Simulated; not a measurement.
System: Zn, space group Pm-3m (No. 221).

The given structure:
```xyz
1
Lattice="2.5226 0.0000 0.0000 0.0000 2.5226 0.0000 0.0000 0.0000 2.5226" Properties=species:S:1:pos:R:3 pbc="T T T"
Zn    0.0000    0.0000    0.0000
```

How it was computed, with an electronic-structure code: plane-wave DFT, scalar-relativistic PAW made under PBE with cores redone for the functional, no dispersion; the given relaxed cell is scaled uniformly, energy at zero smearing counts from the unscaled cell, pressure at the given Fermi-Dirac smearing is positive in compression. Level: LDA, no spin polarisation.

```csv
setting,value
wave cutoff,420 eV
smearing width,0.1 eV
k mesh,14×14×14
```

V(given) is 16.05 Å³/atom.

What does the calculation give for the energy change per atom and pressure against V/V(given)? The V/V(given) takes the values 0.88, 0.92, 0.96, 1.00, 1.04, 1.08, 1.12.

A third-order Birch–Murnaghan fit gives V0 = 16.10 Å³/atom, B0 = 70.7 GPa and B′ = 4.9. The energy change per atom is 68.86 meV at V/V(given) 0.88 and 39.03 meV at 1.12; the lowest computed point is at V/V(given) 1.00 (0.00 meV). The pressure falls from 12.69 GPa at V/V(given) 0.88 to −5.93 GPa at 1.12, and changes sign near 1.00.

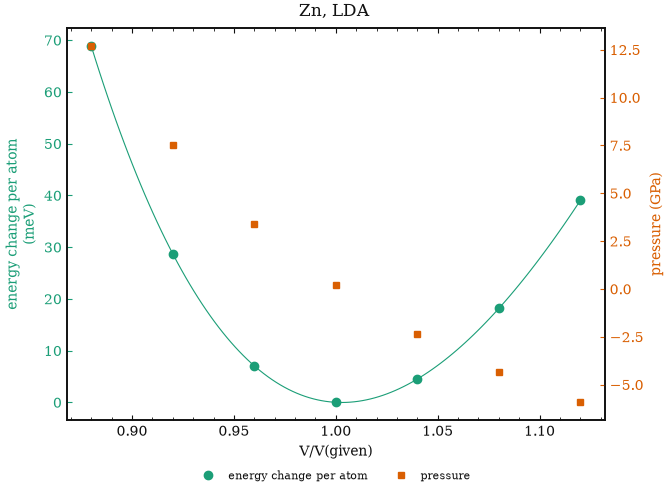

Cost: 7 timed runs behind this took 0.75 to 1 s of wall time each (median 0.82 s), on 2 threads of Intel Xeon Platinum 8375C (Ice Lake). The hosts were shared, and the program was a development build.
